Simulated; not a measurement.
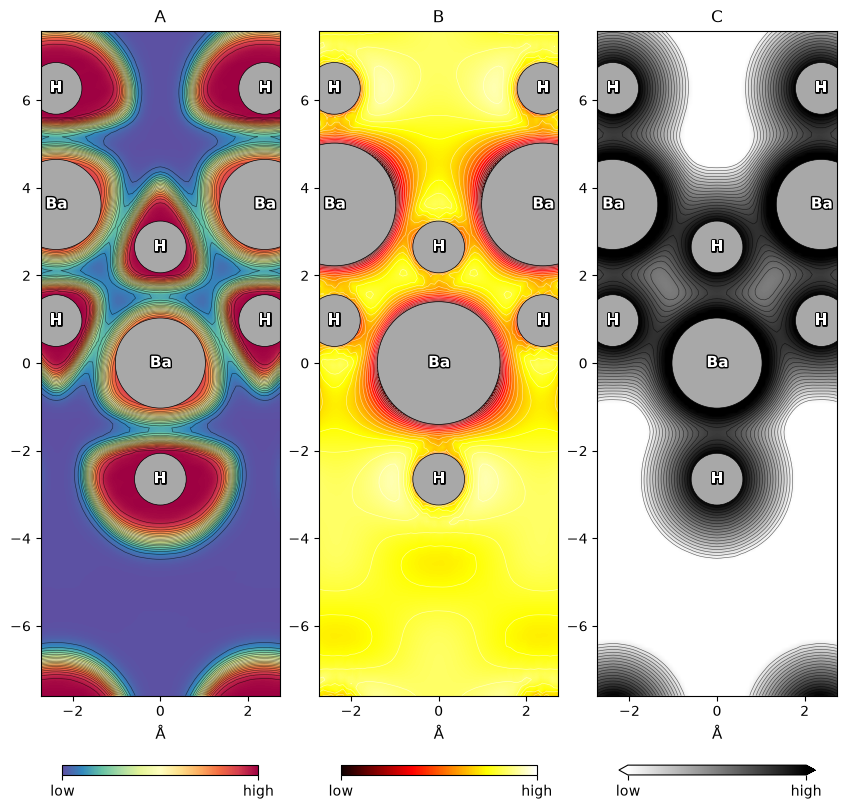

BaH₂: 3 fields on the (010) plane of the conventional cell, with unlabelled colour scales. Grey discs cover the atomic cores.

Space group I4₁/amd; started from the anatase prototype, which need not be the ambient phase.

All numbers below come from DFT, PBEsol, plane waves, PAW.

The panels show electron localisation function, electrostatic potential energy of an electron and valence pseudo-density in some order. Assign them.

Panel A: electron localisation function. Panel B: electrostatic potential energy of an electron (low next to the atoms, rising into the space between them). Panel C: valence pseudo-density. From the grid: Ba–H (2.57 Å): ρ at the midpoint is about 0.29 e/Å³; the ELF climbs to about 1 towards the hydrogen; a hydride-like H with a filled shell, bound largely ionically. Ba–H (2.65 Å): ρ at the midpoint is about 0.25 e/Å³; the ELF climbs to about 1 towards the hydrogen (a hydride-like H with a filled shell, bound largely ionically).

The PBEsol relaxation behind this (6 atoms in its input) needed 28 s of wall time on 2 threads of Arm Neoverse V2, with a peak memory of 0.51 GiB. Launch command: `dft run input.yaml --threads 2 --pin off --max-ram 2211MiB --backend cpu --events-out ev --progress --plain --runs-dir out`. The host was shared, and the program was a development build.
